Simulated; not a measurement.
System: Zn$_{2}$SeS (ordered alloy on wurtzite lattice), space group P3m1 (No. 156), 4 atoms in the cell, relaxed with r2SCAN.

```cif
data_structure
_symmetry_space_group_name_H-M 'P 1'
_symmetry_Int_Tables_number 1
_cell_length_a 3.9030
_cell_length_b 3.9030
_cell_length_c 6.4109
_cell_angle_alpha 90.000
_cell_angle_beta 90.000
_cell_angle_gamma 120.000
_cell_volume 84.58
loop_
_atom_site_label
_atom_site_type_symbol
_atom_site_fract_x
_atom_site_fract_y
_atom_site_fract_z
_atom_site_occupancy
S1 S 0.66667 0.33333 0.00093 1
Se1 Se 0.33333 0.66667 0.49783 1
Zn1 Zn 0.66667 0.33333 0.63684 1
Zn2 Zn 0.33333 0.66667 0.11440 1
```

Computed with an electronic-structure code: PBE, built-in PAW set, no spin polarisation, no spin-orbit coupling, 12×12×4 k mesh, 420 eV cutoff.

What will the band structure and density of states look like? The path is Γ–M–K–Γ–A–L–H–A|L–M|H–K.

A semiconductor. The gap along this path is 1.53 eV and direct: both edges lie at Γ. Two bands meet at the valence-band top at Γ: it is doubly degenerate (spin aside). The top valence band spans 2.3 eV and the lowest conduction band 3.0 eV. The direct gaps are 1.53 eV at Γ, 5.24 eV at H and 4.13 eV at M.

Spin-orbit coupling is left out, which matters for Se. LDA, GGA and most meta-GGA functionals understate gaps. The cell was built by a generator and needn't be a form met in nature.

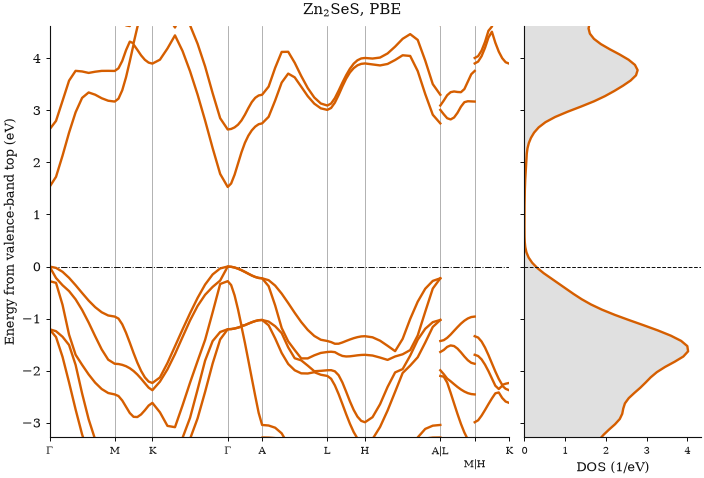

Band structure and density of states. Energies are counted from the top of the valence band. The DOS curve is built from the levels of the k mesh with Gaussians 0.55 eV wide, which also blur the band edges; ripples of that width can come from the mesh.

Time and hardware: the PBE band structure behind this (4 atoms in its input) took 27 s (wall time) on 2 threads of Intel Xeon at 2.5 GHz (Skylake/Cascade Lake), with a peak memory of 0.45 GiB. Launch command: `dft run input.yaml --threads 2 --pin off --max-ram 2211MiB --backend cpu --events-out ev --progress --plain --runs-dir out`. The host was shared with other jobs. The program was a development build.
